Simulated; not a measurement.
System: Ga8As7.

The calculation's input:

```
crystal:
  lattice:
    - [-5.770216, -5.769815, 0.000595]
    - [-0.057632, -5.711991, 5.715461]
    - [-5.712452, -0.05763, 5.715424]
  atoms:
    - { symbol: Ga, position: [0.0030766645, 0.0120180798, 0.5113418491] }
    - { symbol: Ga, position: [0.473534214, 0.0128286133, 0.5123866288] }
    - { symbol: Ga, position: [0.0123168914, 0.5378151977, 0.4363535143] }
    - { symbol: Ga, position: [0.4937429947, 0.4972466729, 0.5149354389] }
    - { symbol: Ga, position: [0.012318086, 0.9369385554, 0.0373070383] }
    - { symbol: Ga, position: [0.4940454268, 0.0152965327, 0.9962464278] }
    - { symbol: Ga, position: [0.982632466, 0.4841422419, 0.9837376753] }
    - { symbol: Ga, position: [0.5498697359, 0.4833848008, 0.9833356794] }
    - { symbol: As, position: [0.1222788542, 0.1159931561, 0.134187978] }
    - { symbol: As, position: [0.6261771626, 0.1158019411, 0.1348509372] }
    - { symbol: As, position: [0.6160674189, 0.6332403212, 0.1328260239] }
    - { symbol: As, position: [0.1038865541, 0.1459309617, 0.6454875843] }
    - { symbol: As, position: [0.626828701, 0.1239715868, 0.6230350793] }
    - { symbol: As, position: [0.1220272523, 0.6348038846, 0.6155921039] }
    - { symbol: As, position: [0.6261263452, 0.6352628821, 0.6157504076] }
basis:
  ecutwfc: 420
kpoints:
  mp_grid: { grid: [5, 5, 5] }
hamiltonian:
  xc: pbe
scf:
  occupations: { method: gaussian, width: 0.1 }
  n_extra_bands: 8
output:
  forces: true
  stress: true
  eigenvalues: true
  populations: true
  dos:
    method: { smearing: { sigma: 0.1, scheme: gaussian } }
    projected: true
    de: 0.02
  write_density: true
  write_potential: true
  elf: true
  volumetric_format: npy
```

Command:

```sh
dft run input.yaml --threads 4 --pin off --max-ram 9216MiB --backend cpu --events-out ev --progress --plain --runs-dir out
```

Below, planes, directions and counts refer to the conventional cell (a = 14.04 Å, b = 8.00 Å, c = 8.16 Å, α = 90.00°, β = 125.52°, γ = 90.00°).

Space group Cm (the run itself found P1); a generated structure, not necessarily the stable one; computed without spin polarisation.

Level of theory: DFT PBE, scalar-relativistic, plane waves, PAW.

Q: What will maps of the valence pseudo-density and electron localisation function show?

A: Ga–As (2.45 Å): ρ at the midpoint is about 0.5 e/Å³; the ELF peaks at about 0.75 between the atoms.
Ga–As (2.45 Å): ρ is about 0.5 e/Å³ halfway; the ELF peaks at about 0.75 between the atoms.

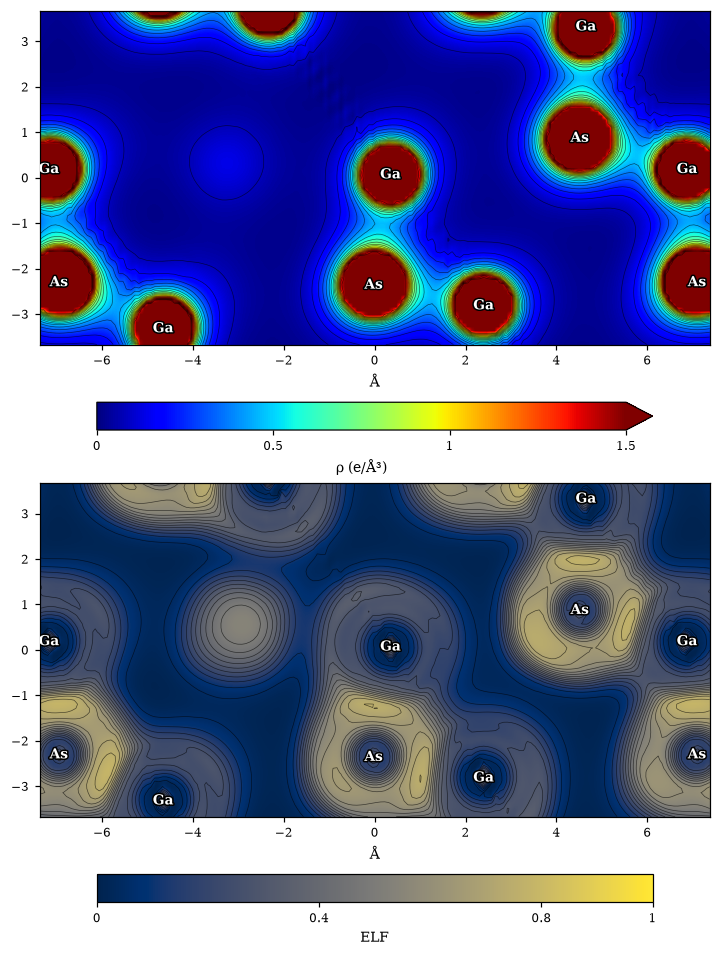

Computed valence pseudo-density and electron localisation function on the (010) plane of the conventional cell, in this order. 

In a PAW calculation such maps are meaningful between the atoms, not at the nuclei.

The PBE single point behind this (15 atoms in its input) needed 67 s of wall time on 4 threads of Intel Xeon 6975P-C (Granite Rapids), with a peak memory of 2.4 GiB. The host was shared, so the time is rough. The program was a development build.
